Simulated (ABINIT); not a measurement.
TiP

```
Ti P
1.0
    -4.30769    0.00000    0.00000
     0.00000    3.85810    0.00000
     1.97811    0.00000   -4.25611
Ti P
2 2
Cartesian
  -2.3223 0.0000 -4.2481
  -0.1684 1.9291 -4.2481
  -1.2052 1.9225 -2.1995
  0.9486 3.8515 -2.1995
```

Space group P1; a generated structure, not necessarily the stable one; not relaxed (largest force 0.6 eV/Å); computed pressure about −2 GPa in this cell.

Theory: Kohn-Sham DFT of a periodic cell, PBE, JTH PAW PBE v2.0 (ABINIT).

Question: Predict the valence pseudo-density between the atoms.

Answer: Ti–P (2.30 Å): ρ is about 0.57 e/Å³ halfway.
Ti–Ti (2.89 Å): ρ is about 0.2 e/Å³ halfway.
Ti–P (2.40 Å): ρ is about 0.49 e/Å³ halfway.

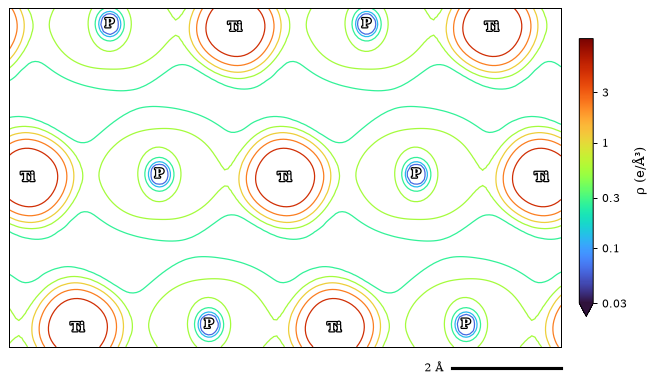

Computed valence pseudo-density on the (110) plane of the standardised cell. 

In a PAW calculation such maps are meaningful between the atoms, not at the nuclei.

Cost: the PBE single point behind this (2 atoms in its input) needed 1.9 min of wall time on one thread of AMD EPYC 7R43 (Zen 3). Launch command: `abinit run.abi > log 2>&1`. The host was shared, so the time is rough.
